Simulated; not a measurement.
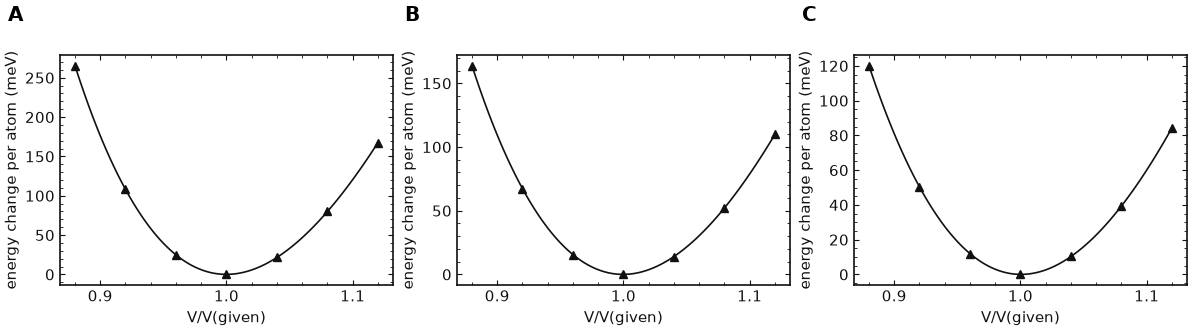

Each panel shows the energy change per atom against V/V(given) for one of these solids: Cr, P6_3/mmc (No. 194), 11.5 Å³/atom; Ru, P6_3/mmc (No. 194), 13.3 Å³/atom; Zr, P6_3/mmc (No. 194), 22.5 Å³/atom.

How it was computed, with an electronic-structure code: plane-wave DFT, scalar-relativistic PAW made under PBE with cores redone for the functional, no dispersion; the given relaxed cell is scaled uniformly, energy at zero smearing counts from the unscaled cell, pressure at the given Fermi-Dirac smearing is positive in compression. Level: PBEsol, spin-polarised. The state reached is without moments.

Which panel belongs to which solid?

Answer. A is Ru (energy change per atom from 0 meV to 265 meV, V0 13.32 Å³/atom, B0 347 GPa); B is Cr (energy change per atom from 0 meV to 164 meV, V0 11.48 Å³/atom, B0 257 GPa); C is Zr (energy change per atom from 0 meV to 120 meV, V0 22.46 Å³/atom, B0 98.9 GPa).

For Cr, limits of the calculation: search for a lower magnetic state is off.

Run times: 21 timed runs behind this (PBEsol equation of state; inputs of 2 atoms) took 4 to 6.6 s of wall time each (median 4.7 s), on 2 to 4 threads (processor not recorded). The program was a development build.
